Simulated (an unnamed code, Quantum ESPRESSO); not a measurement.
# Co(0001), 4 layers, one monolayer of C on top sites: vacuum level and surface dipole, part 2 of 7

Aim: the work function of each face of Co(0001), 4 layers, one monolayer of C on top sites, and how it moves with functional, pseudopotentials and boundary condition.

Quantum ESPRESSO 7.5; plane-wave DFT, PBE, GBRV ultrasoft pseudopotentials; geometry and cross-check by the unnamed code with PAW datasets.

So far: Starting point; Geometry from the unnamed code.

**2. Geometry from the unnamed code (continued)**

Level of this step: plane-wave DFT, PBE, unnamed-code PAW (unnamed code).

The steps of the relaxation:

```csv
step,energy less that of the first step (eV),largest force component (eV/Å)
1,0.0000,2.1300
2,-0.2407,2.0810
3,-0.5632,1.5825
4,-0.6177,0.3379
5,-0.6208,0.0041
```

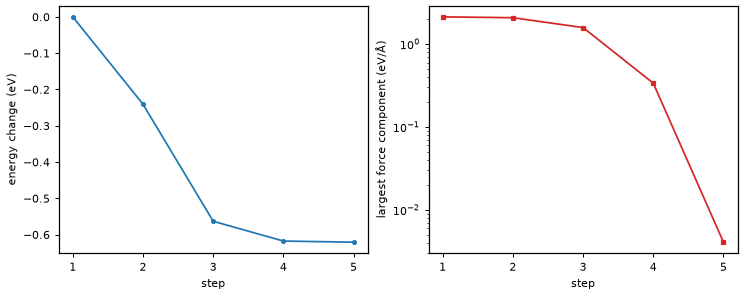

Energy and largest force along the relaxation.

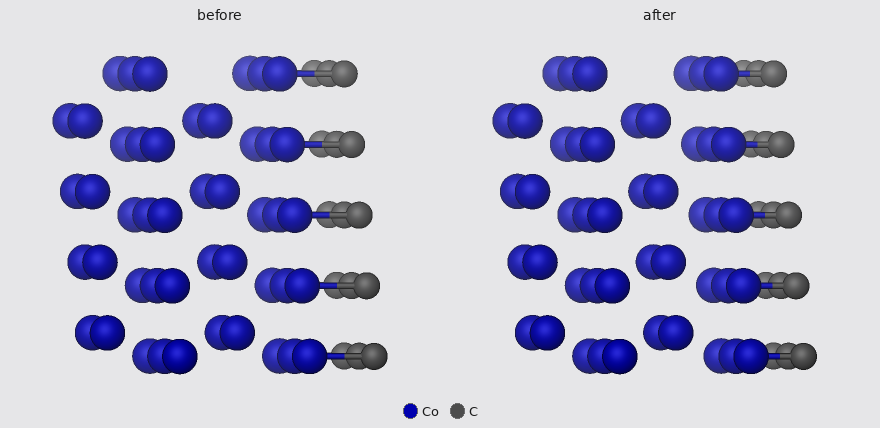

Before and after, at one scale.

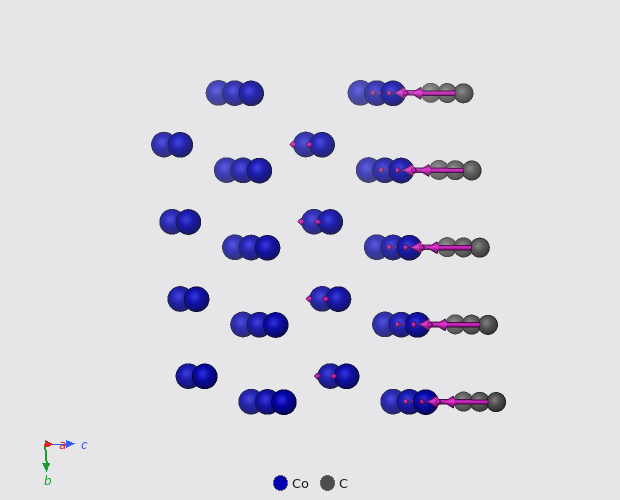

Displacements in the relaxation, exaggerated; the longest in the cell stands for 0.33 Å. 2×4×1 cells are drawn. Some periodic images of atoms are drawn too.

The atoms that moved most (Å):

```csv
atom,dx,dy,dz,length
C5,0.000,0.000,-0.334,0.334
Co3,0.000,0.000,-0.046,0.046
Co4,0.000,0.000,0.044,0.044
```

Final coordinates:

```xyz
5
Lattice="2.5100 0.0000 0.0000 1.2550 2.1737 0.0000 0.0000 0.0000 25.1068" Properties=species:S:1:pos:R:3
Co    2.5100    1.4491    8.3000
Co    0.0000    0.0000   10.3356
Co    2.5100    1.4491   12.3249
Co    0.0000    0.0000   14.4507
C     0.0000    0.0000   16.0933
```

The relaxation lowers the energy by 124 meV an atom. Held were the atoms numbered 1 and 2; the forces quoted are those on the free ones.

This step gave:

```
free energy                     : -20750.7266 eV
energy at zero smearing         : -20750.6405 eV
smearing term TS                : 0.1721 eV
Fermi energy                    : 2.736 eV
magnetization                   : 5.678 μB
absolute magnetization          : 6.352 μB
site moments                    : 1.831, 1.764, 1.702, 0.6048, -0.04142 μB
symmetry operations             : 6
work function of the upper face : 6.875 eV
work function of the lower face : 4.977 eV
dipole along the normal         : -0.05724 e·Å
```

This run ended in another spin state than the first, so differences from the first run hold that change too.

**3. SCF with pw.x**

The two faces differ, so the slab has a dipole. tefield with eamp = 0 and dipfield cancel the false field of the periodic images; the ramp (emaxpos, eopreg) must lie in the vacuum. pw.x drops all symmetry for this, which costs k-points.

Level of this step: plane-wave DFT, PBE, GBRV ultrasoft pseudopotentials (Quantum ESPRESSO 7.5).

File scf.in:

```
&control
  prefix = 'scf'
  outdir = './out'
  pseudo_dir = './pseudo'
  calculation = 'scf'
  tprnfor = .true.
  tefield = .true.
  dipfield = .true.
/
&system
  ibrav = 0
  nat = 5
  ntyp = 2
  ecutwfc = 40
  ecutrho = 200
  occupations = 'smearing'
  smearing = 'mv'
  degauss = 0.02
  edir = 3
  emaxpos = 0.97
  eopreg = 0.04
  eamp = 0.0
  nspin = 2
  starting_magnetization(1) = 0.28
/
&electrons
  conv_thr = 1e-07
  mixing_beta = 0.4
  electron_maxstep = 120
  mixing_mode = 'local-TF'
/
ATOMIC_SPECIES
  Co  58.9332  co_pbe_v1.2.uspp.F.UPF
  C   12.0110  c_pbe_v1.2.uspp.F.UPF
CELL_PARAMETERS angstrom
  2.51000000000061 0.00000000000000 0.00000000000000
  1.25500000000031 2.17372376349947 0.00000000000000
  0.00000000000000 0.00000000000000 25.10683000000000
ATOMIC_POSITIONS crystal
  Co  0.666666666667 0.666666666667 0.330587334200
  Co  0.000000000000 0.000000000000 0.411665272000
  Co  0.666666666667 0.666666666667 0.490898111065
  Co  0.000000000000 0.000000000000 0.575568060896
  C   -0.000000000000 0.000000000000 0.640993939956
K_POINTS automatic
  12 12 1 0 0 0
```

The run is started by

```sh
$ OMP_NUM_THREADS=1 mpirun -n 4 pw.x -nk 4 -in scf.in > scf.out
```

Numbers of over 12 decimals in the logs are rounded to 6 here.

Output:

```text
Program PWSCF v.7.5 starts
[citation notice left out]

     Parallel version (MPI & OpenMP), running on       4 processor cores
     Number of MPI processes:                 4
     Threads/MPI process:                     1

     MPI processes distributed on     1 nodes
[...]
Current dimensions of program PWSCF are:
     Max number of different atomic species (ntypx) = 10
     Max number of k-points (npk) =  40000
     Max angular momentum in pseudopotentials (lmaxx) =  4
     Presently no symmetry can be used with electric field

     K-points division:     npool     =       4
     Subspace diagonalization in iterative solution of the eigenvalue problem:
     a serial algorithm will be used

     G-vector sticks info
     --------------------
     sticks:   dense  smooth     PW     G-vecs:    dense   smooth      PW
     Sum         313     253     85                44337    31763    6701

     Using Slab Decomposition

     bravais-lattice index     =            0
     lattice parameter (alat)  =       4.7432  a.u.
     unit-cell volume          =     924.4141 (a.u.)^3
     number of atoms/cell      =            5
     number of atomic types    =            2
     number of electrons       =        72.00
     number of Kohn-Sham states=           43
     kinetic-energy cutoff     =      40.0000  Ry
     charge density cutoff     =     200.0000  Ry
     scf convergence threshold =      1.0E-07
     mixing beta               =       0.4000
     number of iterations used =            8  local-TF  mixing
     Exchange-correlation= SLA  PW   PBE  PBE
                           (   1   4   3   4   0   0   0)

     celldm(1)=   4.743213  celldm(2)=   0.000000  celldm(3)=   0.000000
     celldm(4)=   0.000000  celldm(5)=   0.000000  celldm(6)=   0.000000

     crystal axes: (cart. coord. in units of alat)
               a(1) = (   1.000000   0.000000   0.000000 )
               a(2) = (   0.500000   0.866025   0.000000 )
               a(3) = (   0.000000   0.000000  10.002721 )

     reciprocal axes: (cart. coord. in units 2 pi/alat)
               b(1) = (  1.000000 -0.577350  0.000000 )
               b(2) = (  0.000000  1.154701  0.000000 )
               b(3) = (  0.000000  0.000000  0.099973 )

     PseudoPot. # 1 for Co read from file:
     ./pseudo/co_pbe_v1.2.uspp.F.UPF
     Pseudo is Ultrasoft + core correction, Zval = 17.0
     Generated by new atomic code, or converted to UPF format
     Using radial grid of  863 points,  6 beta functions with:
                l(1) =   0
                l(2) =   0
                l(3) =   1
                l(4) =   1
                l(5) =   2
                l(6) =   2
     Q(r) pseudized with  8 coefficients,  rinner =    1.200   1.200   1.200
                                                       1.200   1.200

     PseudoPot. # 2 for C  read from file:
     ./pseudo/c_pbe_v1.2.uspp.F.UPF
     Pseudo is Ultrasoft + core correction, Zval =  4.0
     Generated by new atomic code, or converted to UPF format
     Using radial grid of  721 points,  4 beta functions with:
                l(1) =   0
                l(2) =   0
                l(3) =   1
                l(4) =   1
     Q(r) pseudized with  8 coefficients,  rinner =    1.100   1.100   1.100

     atomic species   valence    mass     pseudopotential
     Co               17.00    58.93320     Co( 1.00)
     C                 4.00    12.01100     C ( 1.00)

     Starting magnetic structure
     atomic species   magnetization
     Co              0.280
     C               0.000

     No symmetry found

   Cartesian axes

     site n.     atom                  positions (alat units)
         1        Co     tau(   1) = (   1.0000000   0.5773503   3.3067729  )
         2        Co     tau(   2) = (   0.0000000   0.0000000   4.1177729  )
         3        Co     tau(   3) = (   1.0000000   0.5773503   4.9103169  )
         4        Co     tau(   4) = (   0.0000000   0.0000000   5.7572468  )
         5        C      tau(   5) = (   0.0000000   0.0000000   6.4116836  )

     number of k points=    74  Marzari-Vanderbilt smearing, width (Ry)=  0.0200
                       cart. coord. in units 2pi/alat
        k(    1) = (   0.0000000   0.0000000   0.0000000), wk =   0.0069444
        k(    2) = (   0.0000000   0.0962250   0.0000000), wk =   0.0138889
        k(    3) = (   0.0000000   0.1924501   0.0000000), wk =   0.0138889
        k(    4) = (   0.0000000   0.2886751   0.0000000), wk =   0.0138889
        k(    5) = (   0.0000000   0.3849002   0.0000000), wk =   0.0138889
        k(    6) = (   0.0000000   0.4811252   0.0000000), wk =   0.0138889
        k(    7) = (   0.0000000  -0.5773503   0.0000000), wk =   0.0069444
        k(    8) = (   0.0833333  -0.0481125   0.0000000), wk =   0.0138889
        k(    9) = (   0.0833333   0.0481125   0.0000000), wk =   0.0138889
        k(   10) = (   0.0833333   0.1443376   0.0000000), wk =   0.0138889
[...]
k(   74) = (  -0.5000000  -0.2886751   0.0000000), wk =   0.0069444

     Dense  grid:    44337 G-vectors     FFT dimensions: (  24,  24, 216)

     Smooth grid:    31763 G-vectors     FFT dimensions: (  20,  20, 192)

     Check: negative core charge=   -0.000025
     Generating pointlists ...
     new r_m :   0.2700 (alat units)  1.2805 (a.u.) for type    1
     new r_m :   0.2700 (alat units)  1.2805 (a.u.) for type    2

     Initial potential from superposition of free atoms

     starting charge      67.9999, renormalised to      72.0000

     negative rho (up, down):  1.235E-04 1.116E-04

     Adding external electric field

     Computed dipole along edir(3) :
        Dipole               -2.1075 Ry au,         -5.3567 Debye
        Dipole field         -0.0286 Ry au,

        Potential amp.        2.6098 Ry
        Total length         45.5472 bohr

     Adding external electric field

     Computed dipole along edir(3) :
        Dipole               -2.1075 Ry au,         -5.3567 Debye
        Dipole field         -0.0286 Ry au,

        Potential amp.        2.6098 Ry
        Total length         45.5472 bohr

     Starting wfcs are   56 randomized atomic wfcs

     Self-consistent Calculation

     iteration #  1     ecut=    40.00 Ry     beta= 0.40
     Davidson diagonalization with overlap
[...]
estimated scf accuracy    <       0.00009221 Ry

     total magnetization       =    -1.22 Bohr mag/cell
     absolute magnetization    =     6.14 Bohr mag/cell

     iteration # 46     ecut=    40.00 Ry     beta= 0.40
[...]
negative rho (up, down):  6.938E-04 6.837E-04

[...]
Dipole               -0.1064 Ry au,         -0.2705 Debye
[...]
Dipole               -0.1064 Ry au,         -0.2705 Debye
[...]
total energy              =   -1205.05902560 Ry
     estimated scf accuracy    <       0.00045681 Ry

     total magnetization       =    -1.20 Bohr mag/cell
     absolute magnetization    =     6.15 Bohr mag/cell

     iteration # 47     ecut=    40.00 Ry     beta= 0.40
[...]
negative rho (up, down):  2.390E-04 2.365E-04

[...]
Dipole               -0.1069 Ry au,         -0.2717 Debye
[...]
Dipole               -0.1069 Ry au,         -0.2717 Debye
[...]
total energy              =   -1205.05905886 Ry
     estimated scf accuracy    <       0.00003696 Ry

     total magnetization       =    -1.19 Bohr mag/cell
     absolute magnetization    =     6.15 Bohr mag/cell

     iteration # 48     ecut=    40.00 Ry     beta= 0.40
[...]
negative rho (up, down):  1.763E-04 1.647E-04

[...]
Dipole               -0.1097 Ry au,         -0.2788 Debye
[...]
Dipole               -0.1097 Ry au,         -0.2788 Debye
[...]
total energy              =   -1205.05906828 Ry
     estimated scf accuracy    <       0.00002702 Ry

     total magnetization       =    -1.17 Bohr mag/cell
     absolute magnetization    =     6.16 Bohr mag/cell

     iteration # 49     ecut=    40.00 Ry     beta= 0.40
[...]
negative rho (up, down):  1.613E-04 1.705E-04

[...]
Dipole               -0.1086 Ry au,         -0.2761 Debye
[...]
Dipole               -0.1086 Ry au,         -0.2761 Debye
[...]
total energy              =   -1205.05907133 Ry
     estimated scf accuracy    <       0.00010603 Ry

     total magnetization       =    -1.17 Bohr mag/cell
     absolute magnetization    =     6.16 Bohr mag/cell

     iteration # 50     ecut=    40.00 Ry     beta= 0.40
[...]
negative rho (up, down):  9.663E-05 1.016E-04

[...]
Dipole               -0.1077 Ry au,         -0.2736 Debye
[...]
Dipole               -0.1077 Ry au,         -0.2736 Debye
[...]
total energy              =   -1205.05907246 Ry
     estimated scf accuracy    <       0.00000582 Ry

     total magnetization       =    -1.16 Bohr mag/cell
     absolute magnetization    =     6.17 Bohr mag/cell

     iteration # 51     ecut=    40.00 Ry     beta= 0.40
[...]
negative rho (up, down):  7.293E-05 7.687E-05

[...]
Dipole               -0.1082 Ry au,         -0.2751 Debye
[...]
Dipole               -0.1082 Ry au,         -0.2751 Debye
[...]
total energy              =   -1205.05907386 Ry
     estimated scf accuracy    <       0.00001881 Ry

     total magnetization       =    -1.15 Bohr mag/cell
     absolute magnetization    =     6.17 Bohr mag/cell

     iteration # 52     ecut=    40.00 Ry     beta= 0.40
[...]
negative rho (up, down):  6.428E-05 6.994E-05

[...]
Dipole               -0.1082 Ry au,         -0.2749 Debye
[...]
Dipole               -0.1082 Ry au,         -0.2749 Debye
[...]
total energy              =   -1205.05907411 Ry
     estimated scf accuracy    <       0.00000047 Ry

     total magnetization       =    -1.15 Bohr mag/cell
     absolute magnetization    =     6.17 Bohr mag/cell

     iteration # 53     ecut=    40.00 Ry     beta= 0.40
[...]
negative rho (up, down):  2.879E-05 3.694E-05

[...]
Dipole               -0.1084 Ry au,         -0.2754 Debye
[...]
Dipole               -0.1084 Ry au,         -0.2754 Debye
[...]
Magnetic moment per site  (integrated on atomic sphere of radius R)
     atom   1 (R=0.270)  charge= 13.2092  magn= -1.6897
     atom   2 (R=0.270)  charge= 13.2054  magn= -1.3910
     atom   3 (R=0.270)  charge= 13.2050  magn=  1.3599
     atom   4 (R=0.270)  charge= 13.2441  magn=  0.7052
     atom   5 (R=0.270)  charge=  1.9439  magn= -0.0653

[...]
End of self-consistent calculation

     Number of k-points >= 100: set verbosity='high' to print the bands.

     the Fermi energy is     2.6577 ev

!    total energy              =   -1205.05907414 Ry
     estimated scf accuracy    <       0.00000008 Ry
     smearing contrib. (-TS)   =       0.00306086 Ry
     internal energy E=F+TS    =   -1205.06213500 Ry

     The total energy is F=E-TS. E is the sum of the following terms:
     one-electron contribution =  -12041.66738125 Ry
     hartree contribution      =    6026.93992411 Ry
     xc contribution           =    -133.82362299 Ry
     ewald contribution        =    4943.48878553 Ry
     electric field correction =       0.00015960 Ry

     total magnetization       =    -1.15 Bohr mag/cell
     absolute magnetization    =     6.17 Bohr mag/cell

     convergence has been achieved in  53 iterations

     negative rho (up, down):  2.879E-05 3.694E-05

     Forces acting on atoms (cartesian axes, Ry/au):

     atom    1 type  1   force =     0.00000006   -0.00000016    0.02765084
     atom    2 type  1   force =     0.00000003    0.00000006   -0.04240218
     atom    3 type  1   force =     0.00000041    0.00000031    0.01888170
     atom    4 type  1   force =    -0.00000049   -0.00000020   -0.00693162
     atom    5 type  2   force =    -0.00000001   -0.00000002    0.00280126

     Total force =     0.054543     Total SCF correction =     0.001164

[...]
=------------------------------------------------------------------------------=
   JOB DONE.
=------------------------------------------------------------------------------=
[key lines of the parts left out:]
Dipole field         -0.0015 Ry au,
```

Read from the output:

| Quantity | Value |
| --- | --- |
| free energy | -16395.6640 eV |
| Fermi energy | 2.658 eV |
| magnetization | -1.15 μB |
| absolute magnetization | 6.17 μB |
| dipole along the normal | -0.05734 e·Å |
| site moments | -1.690, -1.391, 1.360, 0.7052, -0.0653 μB |

The run needed 53 iterations to bring the estimated error under 1e-07 Ry; the largest force on any atom, held or free, is 1.09 eV/Å. The cell keeps a moment of -1.1 μB; the absolute moment is much larger, so some atoms point against the others, which may be a metastable state.

**4. Potential by pp.x**

The vacuum level is read from the electrostatic potential (plot_num = 11), averaged over planes.

File pot.in:

```
&inputpp
  prefix = 'scf'
  outdir = './out'
  filplot = 'pot.dat'
  plot_num = 11
/
```

The run is started by

```sh
$ OMP_NUM_THREADS=1 mpirun -n 4 pp.x -in pot.in > pot.out
```

Output:

```text
[banner, memory and clock lines left out]
Program POST-PROC v.7.5 starts

          URL

     ./out/scf.save/

     IMPORTANT: XC functional enforced from input :
     Exchange-correlation= PBE
                           (   1   4   3   4   0   0   0)
     Any further DFT definition will be discarded
     Please, verify this is what you really want

     Check: negative core charge=   -0.000025

     negative rho (up, down):  2.879E-05 3.694E-05

     Adding external electric field

     Computed dipole along edir(3) :
        Dipole               -0.1084 Ry au,         -0.2754 Debye
        Dipole field         -0.0015 Ry au,

        Potential amp.        0.1342 Ry
        Total length         45.5472 bohr

     Adding external electric field

     Computed dipole along edir(3) :
        Dipole               -0.1084 Ry au,         -0.2754 Debye
        Dipole field         -0.0015 Ry au,

        Potential amp.        0.1342 Ry
        Total length         45.5472 bohr

     Calling punch_plot, plot_num =  11

     Adding external electric field

     Computed dipole along edir(3) :
        Dipole               -0.1084 Ry au,         -0.2754 Debye
        Dipole field         -0.0015 Ry au,

        Potential amp.        0.1342 Ry
        Total length         45.5472 bohr

     Writing data to file  pot.dat
     Message from routine chdens:
     namelist plot not found or invalid, exiting

Note: The following floating-point exceptions are signalling: IEEE_DENORMAL
Note: The following floating-point exceptions are signalling: IEEE_DENORMAL
Note: The following floating-point exceptions are signalling: IEEE_DENORMAL
Note: The following floating-point exceptions are signalling: IEEE_DENORMAL
```

Numbers from this step:

| Property | Result |
| --- | --- |
| work function of the upper face | 6.889 eV |
| slope of the potential above | 8.54e-6 eV/Å |
| upper vacuum line continued to the top atoms, over the Fermi level | 6.889 eV |
| work function of the lower face | 4.988 eV |
| slope of the potential below | -1.62e-4 eV/Å |
| lower vacuum line continued to the bottom atoms, over the Fermi level | 4.987 eV |

The potential energy, planar mean oscillates, so the rows of the table below give means over windows of 2.03 Å about each position, cut where the curve ends. Its maxima inside the range that stand out by 2 % of the span (Å: eV): 9.3: -0.632, 11.3: -1.26, 13.4: -0.145, 15.3: -1.27, 24.2: 6.89. Its minima: 8.3: -26.4, 10.3: -26.6, 12.3: -26.6, 14.4: -26.5, 16.0: -12.6.

Electrostatic potential energy of an electron, with the sawtooth; zero at the Fermi level. The potential energy, planar mean by z; means over each step:

```csv
z (Å),"potential energy, planar mean (eV)"
1.01,5.02
3.04,4.99
5.08,4.95
7.11,-1.18
9.14,-11.6
11.17,-12.3
13.20,-10.5
15.23,-11.9
17.26,3.33
19.29,6.88
21.32,6.89
23.35,6.89
```

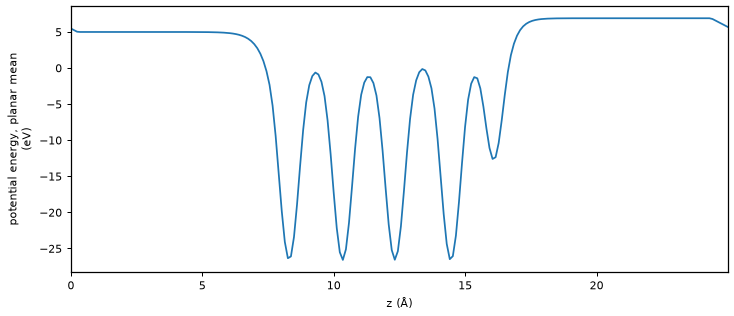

Potential energy, planar mean against z.

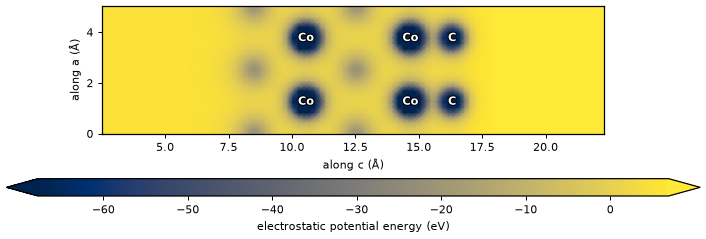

Electrostatic potential energy in the ca plane at fractional y = 0.000, with atoms of Co and C within 0.2 Å of it. With pseudopotentials it is smooth inside the atoms' cores, unlike the true potential. The map starts off the cell's origin, so that atoms lie inside it. The far vacuum is left out of the map.

The vacuum is flat to 0.2 meV/Å, so its level is well defined. Inside the slab the curve depends on the local part of the pseudopotentials; only the vacuum level has a meaning of its own.

**5. Macroscopic average**

A running mean over one period damps the atomic wiggles and leaves the mean of this pseudopotential's potential.

File avg.in:

```
1
pot.dat
1.0
493
3
3.8467453965
```

The run is started by

```sh
$ OMP_NUM_THREADS=1 average.x < avg.in > avg.out
```

Output:

```text
[banner, memory and clock lines left out]
Program AVERAGE v.7.5 starts

          URL

     Reading header from file  pot.dat
     Reading data from file  pot.dat
     Output written to file avg.dat

[...]
```

The potential energy (planar mean) oscillates, so the rows of the table below give means over windows of 2.06 Å about each position, cut where the curve ends. Its maxima inside the range that stand out by 2 % of the span (Å: eV): 9.3: -0.687, 11.3: -1.19, 13.4: -0.134, 15.4: -1.19, 24.2: 6.90. Its minima: 8.3: -26.6, 10.3: -26.6, 12.3: -26.6, 14.5: -26.6, 16.1: -12.7.

Electrostatic potential energy of an electron, with the sawtooth; zero at the Fermi level; window 2.0356 Å. Potential energy against z; means over each step:

```csv
z (Å),planar mean (eV),running mean (eV)
1.03,5.02,5.14
3.09,4.99,4.99
5.15,4.94,4.88
7.21,-2.81,-3.18
9.27,-11.8,-11.6
11.33,-12.6,-12.1
13.39,-10.6,-11.1
15.45,-10.2,-8.67
17.51,5.12,3.79
19.57,6.89,6.88
21.63,6.89,6.89
23.69,6.83,6.70
```

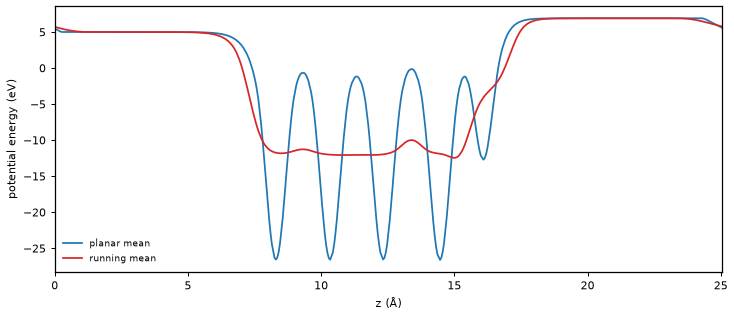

Potential energy against z.

Where the running mean is not flat inside, average.x's window, rounded to the grid, doesn't match the spacings there.

(Part 2 of 7 ends here.)

[Logs are printed without paths, hosts, clocks, repeated set-up lines and the standing remarks that a program may print on its own settings, such as how far it seeks lower states.]

[Hosts, paths, dates, database ids (printed as entryN), source tags and the programs' standing remarks are cut or masked in the printed files.]

[Maps of the electrostatic potential energy from the unnamed code leave out the sawtooth potential of an applied field or a dipole correction, so their vacuum need not be flat; planar profiles and work functions include it.]
